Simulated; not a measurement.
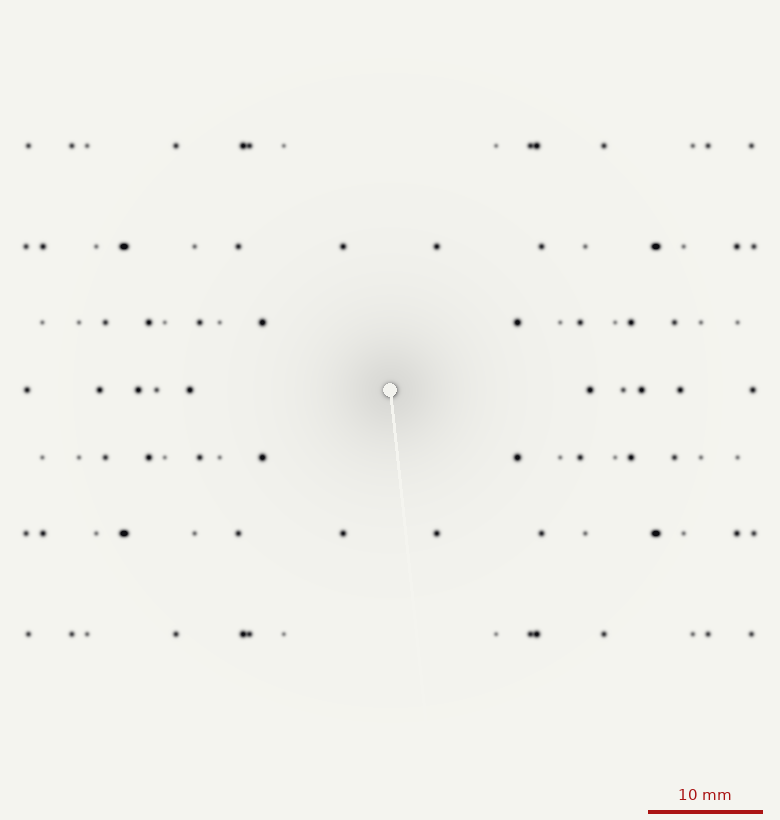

Simulated X-ray rotation photograph: Cu Kα radiation (λ = 1.5418 Å), cylindrical film of radius 30.0 mm unrolled, rotation axis vertical and normal to the beam, kinematic intensities without Lorentz or polarisation factors, the film spanning ±63° about the beam; spots down to d = 1.40 Å.

### Measure the layer lines and find the identity period along the axis.

The first layer line lies 6.0 mm from the equator, so tan ν = 0.199, sin ν = 0.195 and the period is λ/sin ν = 7.92 Å. Further lines follow at 12.7, 21.6 mm.

The crystal is I, space group P6/mmm (No. 191), a = 7.363 Å, c = 2.913 Å (hexagonal axes). Structure: the end point of a relaxation with the program, DFT r2SCAN, scalar-relativistic, plane waves, PAW; the starting structure was generated, so it need not be a known form of this composition.

### About which axis was it rotated?

About [101] (or an equivalent direction), whose length in the conventional cell is 7.918 Å.

The r2SCAN cell relaxation behind this (3 atoms in its input) took 2.4 min of wall time on one thread (processor not recorded). The program was a development build.
